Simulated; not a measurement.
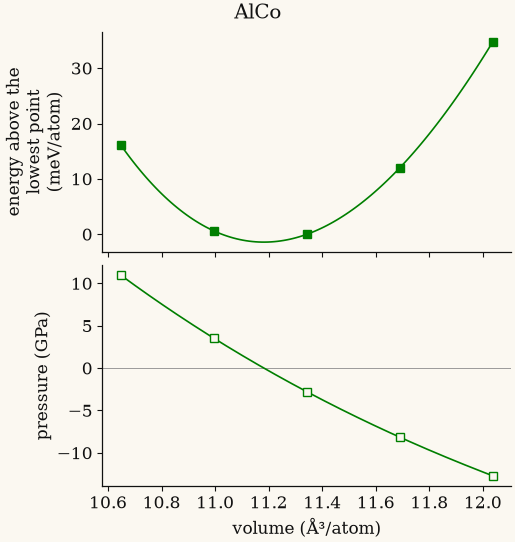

The plot gives the computed energy above the lowest point and pressure against volume for AlCo, space group Pm-3m (No. 221) (one of a set of cubic test structures, which need not be the stable phase).

How it was computed, with a development build: equation of state of a cubic crystal from periodic Kohn-Sham density functional theory without spin, third-order Birch-Murnaghan fit to the free energies; pressure corrected for the finite basis. Level: HSE06.

structure type CsCl; atoms in cell 2; space group number 221; lattice centring simple cubic; k mesh 4×4×4; occupation method Fermi–Dirac; occupation width 0.1 eV; wave cutoff 900 eV; datasets hand-made PAW; density tolerance 1e-10 eV; bands 18; density cutoff ratio 4; search for lower states default; exchange singularity regularized.

Give the fitted equation-of-state parameters.

A third-order Birch–Murnaghan fit gives V0 = 11.18 Å³/atom, B0 = 202 GPa and B′ = 4.2.

How does the pressure vary with volume?

It falls from 10.9 GPa at volume 10.65 Å³/atom to −12.7 GPa at 12.04 Å³/atom, and changes sign near 11.19 Å³/atom.

Limits of the calculation: coarse k-mesh, values are not converged in k; run without spin, though Co often carries a moment.

The computed values:

```tsv
volume (Å³/atom)	energy above the lowest point (meV/atom)	pressure (GPa)
10.65	16.0	10.9
11.00	0.6	3.5
11.34	0.0	-2.8
11.69	12.0	-8.2
12.04	34.8	-12.7
```
